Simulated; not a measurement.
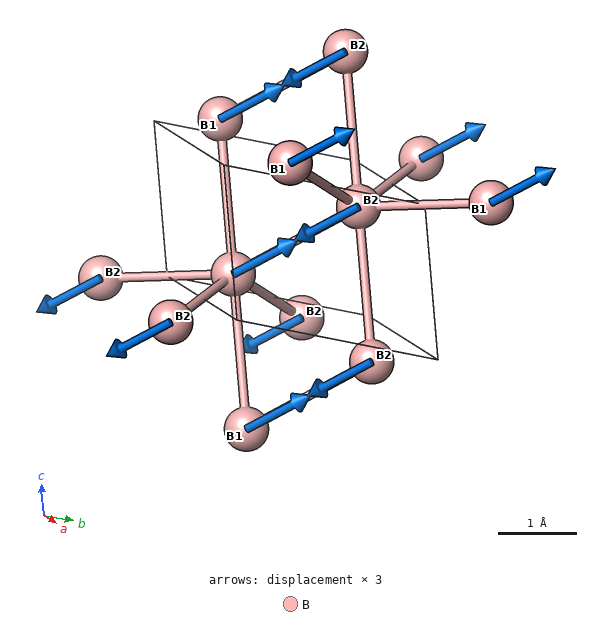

This is a relaxation of solid B (built on the Bi_12 type) (coarse preliminary run). The starting structure is drawn; blue arrows show the displacements (the part carried along by the change of the cell is left out), 3 times their true length.

Style: ball-and-stick. Shown: the cell of the calculation, slightly off an axis.

Case: Bi type (C2/m, No. 12).

These are results of an electronic-structure code, DFT PBE, scalar-relativistic, plane waves, PAW, not measurements.

The input:
```yaml
crystal:
  lattice:
    - [2.0274758423, -1.85678351, 0.0]
    - [2.0274758423, 1.85678351, 0.0]
    - [-0.6994569236, 0.0, 1.8795785448]
  atoms:
    - { symbol: B, position: [0.2518, 0.2518, 0.149] }
    - { symbol: B, position: [0.7482, 0.7482, 0.851] }
basis:
  ecutwfc: 420
kpoints:
  mp_grid: { grid: [6, 6, 8] }
hamiltonian:
  xc: pbe
scf:
  occupations: { method: gaussian, width: 0.1 }
  lower_state_search: "off"
output:
  forces: true
  stress: true
  eigenvalues: true
relax:
  adjacent_minimum: "off"
  f_tol: 0.04
  max_steps: 70
  cell: { stress_tol: 0.4 }
```

> Describe the change and its energy.

Over 16 accepted moves (18 points after the start) the energy falls by 671 meV per atom. Largest force component: 0.63 eV/Å at the start, 0.0012 eV/Å at the end. Pressure: −16.35 GPa at the start and 0.08 GPa at the end. The SCF was repeated twice at an unchanged geometry on a basis and grid sized afresh for the cell, which shifted the energy by 19.6 meV per atom at most. The largest moves relative to the cell, 0.35 Å, are those of B1 and B2. B1 goes along [2 2 3]. The volume changes by −5.0 %, with a = b 2.749 → 2.904 Å (+5.6 %), c 2.006 → 1.660 Å (−17.2 %), α 104.9° → 90.0°, β 104.9° → 90.0°, γ 85.0° → 73.8°. Among the contacts that change: B1–B2 1.917 → 3.066 Å, B1–B2 (another image) 2.291 → 1.885 Å, B1–B1 2.006 → 1.660 Å, B1–B2 (another image) 2.333 → 2.031 Å. Among the angles between lasting bonds that change: B2–B1–B2 144.6° → 118.3°, B2–B1–B2 96.5° → 117.3°, B1–B1–B2 72.3° → 65.9°. The space group (tolerance 0.01 Å) goes from C2/m (No. 12) to Cmcm (No. 63). The run took roughly 9 core-seconds on a shared host.

Limits of the set-up: the k-point mesh may be coarse for a cell with partly filled bands.
